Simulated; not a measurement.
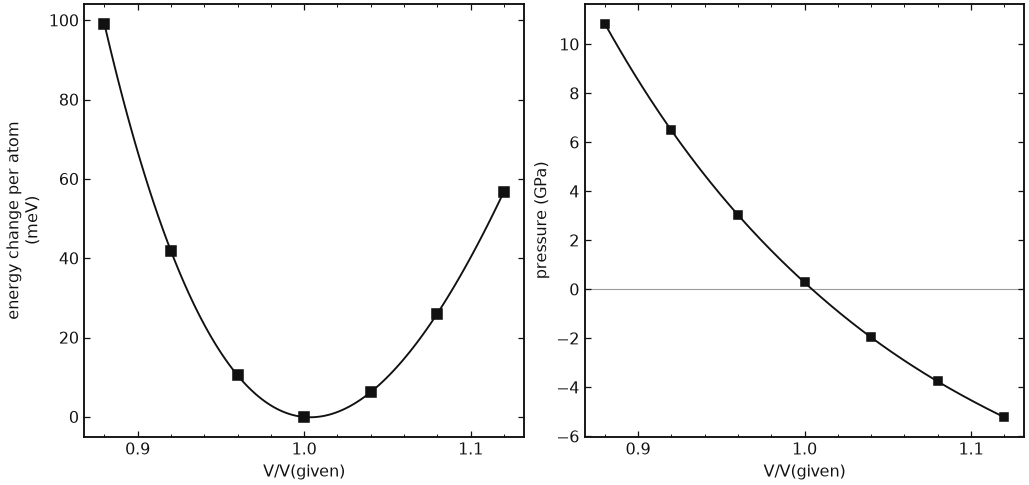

Plotted: energy change per atom and pressure against V/V(given) for Sb, space group P6_3/mmc (No. 194).

Cell as given: a = 3.349 Å, b = 3.349 Å, c = 5.570 Å, α = 90.00°, β = 90.00°, γ = 120.00°; 2 atoms.

Method: plane-wave DFT, scalar-relativistic PAW made under PBE with cores redone for the functional, no dispersion; the given relaxed cell is scaled uniformly, energy at zero smearing counts from the unscaled cell, pressure at the given Fermi-Dirac smearing is positive in compression. Level: r2SCAN, no spin polarisation.

- wave cutoff: 500 eV
- smearing width: 0.1 eV
- k mesh: 12×12×7

V(given) is 27.05 Å³/atom.

Give the values behind the plot as a table.

| V/V(given) | energy change per atom (meV) | pressure (GPa) |
| --- | --- | --- |
| 0.88 | 99.19 | 10.85 |
| 0.92 | 41.80 | 6.49 |
| 0.96 | 10.53 | 3.04 |
| 1.00 | 0.00 | 0.28 |
| 1.04 | 6.23 | −1.96 |
| 1.08 | 26.05 | −3.76 |
| 1.12 | 56.82 | −5.22 |

Time and hardware: 7 timed runs behind this (r2SCAN equation of state; inputs of 2 atoms) took 12 to 20 s of wall time each (median 15 s), on one thread of Intel Xeon Platinum 8259CL (Skylake/Cascade Lake). The hosts were shared, so the times are rough. The program was a development build.
